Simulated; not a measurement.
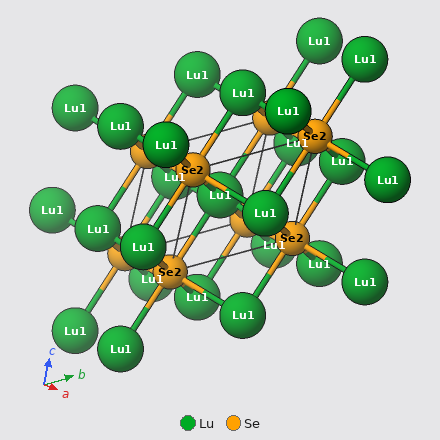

The system is LuSe (Fm-3m, No. 225; 2 atoms in the cell); the picture shows the reference structure. The energy is mapped over volume and the cell's shape. First axis: volume per atom. Second axis: c/a of the conventional cell. Nothing is relaxed (symmetry fixes all fractional coordinates). The scan uses a 9 × 9 grid. Points are written as (first, second). All energies are given in meV/atom relative to the lowest grid point. Computed with an electronic-structure code, DFT PBEsol, scalar-relativistic, plane waves, PAW. Settings: cutoff 420 eV, k-mesh 16×16×16, gaussian smearing 0.15 eV, no spin polarisation.

Its coordinates:

```xyz
2
Lattice="0.0000 2.7758 2.7758 2.7758 0.0000 2.7758 2.7758 2.7758 0.0000" Properties=species:S:1:pos:R:3 pbc="T T T"
Lu    2.7758    2.7758    2.7758
Se    0.0000    0.0000    0.0000
```

The input of one point:

```yaml
crystal:
  lattice:
    - [0.0, 2.7757765401, 2.7757765401]
    - [2.7757765401, 0.0, 2.7757765401]
    - [2.7757765401, 2.7757765401, 0.0]
  atoms:
    - { symbol: Lu, position: [0.5, 0.5, 0.5] }
    - { symbol: Se, position: [0.0, 0.0, 0.0] }
basis:
  ecutwfc: 420
kpoints:
  mp_grid: { grid: [16, 16, 16] }
hamiltonian:
  xc: pbesol
scf:
  occupations: { method: gaussian, width: 0.15 }
output:
  forces: true
  stress: true
  eigenvalues: true
  write_density: true
  write_potential: true
  elf: true
  volumetric_format: npy
```

Range: volume per atom from 19.68 to 23.10 Å³; c/a of the conventional cell from 0.923 to 1.083.

> What will the energy surface look like?

The lowest grid point is at (21.39 Å³, 1.000). No other kind of well shows on this grid. The highest grid point, (19.68 Å³, 0.923), lies 136 meV/atom above the lowest. Round the minimum the two coordinates are nearly uncoupled.

```tsv
c/a of the conventional cell ↓, volume per atom →	19.68	20.10	20.53	20.96	21.39	21.82	22.24	22.67	23.10
1.083	122	95	76	63	55	53	56	62	72
1.062	90	66	49	38	32	32	36	45	56
1.041	66	43	28	19	15	16	22	31	45
1.020	51	30	15	7	4	6	12	23	37
1.000	46	25	11	3	0	2	9	20	34
0.980	51	30	15	7	4	6	13	23	37
0.961	67	45	29	20	16	17	23	33	46
0.942	95	71	53	42	37	37	41	49	61
0.923	136	109	89	75	68	65	67	73	83
```

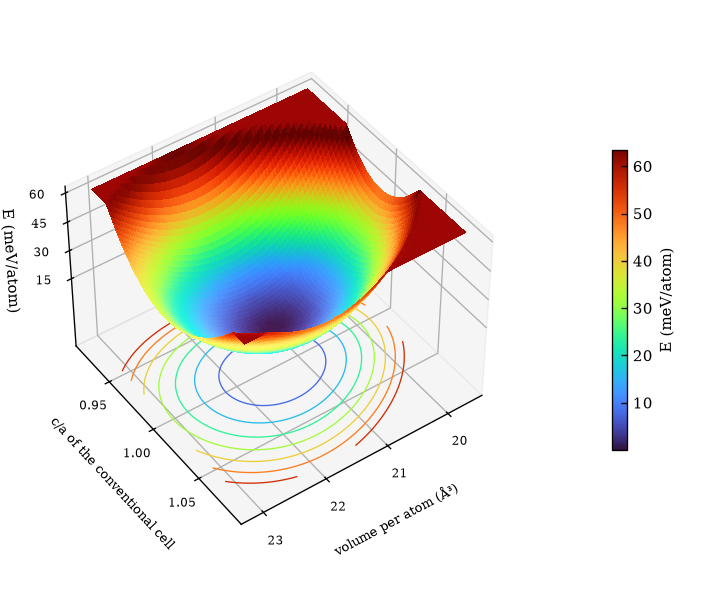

The picture shows a relief with its contours projected below, the highest walls cut off. Between grid points the surface is interpolated.

Each point was launched as `dft run input.yaml --threads 2 --pin off --max-ram 5120MiB --backend cpu --events-out ev --progress --plain --runs-dir out`. The whole map (81 points run) took 8.3 min on 2 threads of Intel(R) Xeon(R) 6975P-C (Granite Rapids), with other jobs on the host.
